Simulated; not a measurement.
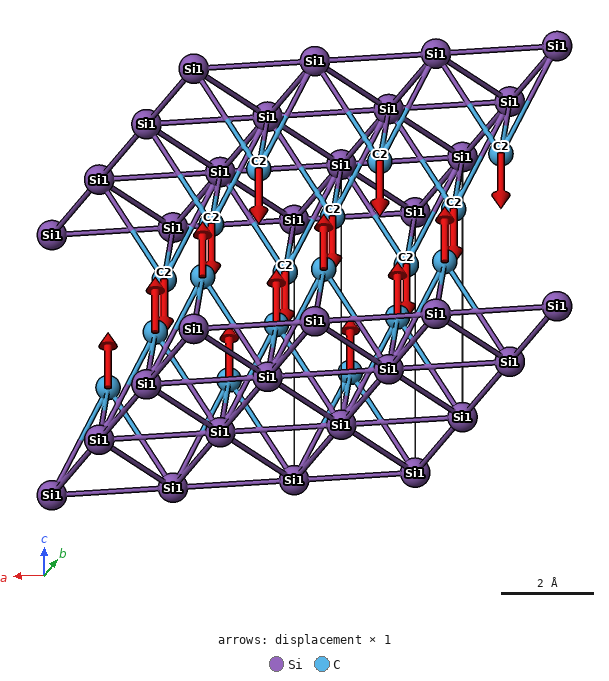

A relaxation of a crystal of SiC2 (a generated structure, set up in P-3m1) (coarse preliminary run). The starting structure is drawn; red arrows show the displacements (the part carried along by the change of the cell is left out), at their true length.

Style: ball-and-stick. Shown: the cell of the calculation, repeated 3 × 3 × 1 with one cell outlined, from a free direction.

Computed with DFT PBE, scalar-relativistic, plane waves, PAW.

Input file:
```yaml
crystal:
  lattice:
    - [2.6798104, 0.0, 0.0]
    - [-1.3399052, 2.32078389, 0.0]
    - [0.0, 0.0, 6.5641681]
  atoms:
    - { symbol: Si, position: [0.0, 0.0, 0.0] }
    - { symbol: C, position: [0.33333333, 0.66666667, 0.66666667] }
    - { symbol: C, position: [0.66666667, 0.33333333, 0.33333333] }
basis:
  ecutwfc: 420
kpoints:
  mp_grid: { grid: [6, 6, 4] }
hamiltonian:
  xc: pbe
scf:
  occupations: { method: gaussian, width: 0.1 }
  lower_state_search: "off"
output:
  forces: true
  stress: true
  eigenvalues: true
relax:
  adjacent_minimum: "off"
  f_tol: 0.04
  max_steps: 70
  cell: { stress_tol: 0.4 }
```

Command:
```bash
dft run input.yaml --threads 1 --pin off --max-ram 2560MiB --backend cpu --events-out ev --progress --plain --runs-dir out
```

What did the optimiser do to the structure, and how much energy did it gain?

Answer. Over 33 accepted moves (36 points after the start) the energy falls by 3337 meV per atom. The largest force component goes from 0.18 to 0.00086 eV/Å. Pressure: −20.29 GPa at the start and 0.07 GPa at the end. At 3 points the geometry stayed and the basis and grid were re-selected for the new cell (energy shift of 5.5 meV per atom at most each time). The largest moves relative to the cell, 1.41 Å, are those of C2 and C3. C3 goes along +c. Si stays in place. Cell: a = b 2.680 → 2.474 Å (−7.7 %), c 6.564 → 8.454 Å (+28.8 %). Volume +9.7 %. Near-neighbour distances that change, for instance: Si1–C2 2.680 → 4.462 Å, C2–C3 2.680 → 1.428 Å, Si1–Si1 2.680 → 2.474 Å. New near contacts form: C2–C3 (2.68 → 1.43 Å). The space group (tolerance 0.01 Å) goes from P-3m1 (No. 164) to P6/mmm (No. 191). Cost: 17 s on 1 thread of Intel(R) Xeon(R) 6975P-C (Granite Rapids) (shared host), peak memory 0.32 GiB.
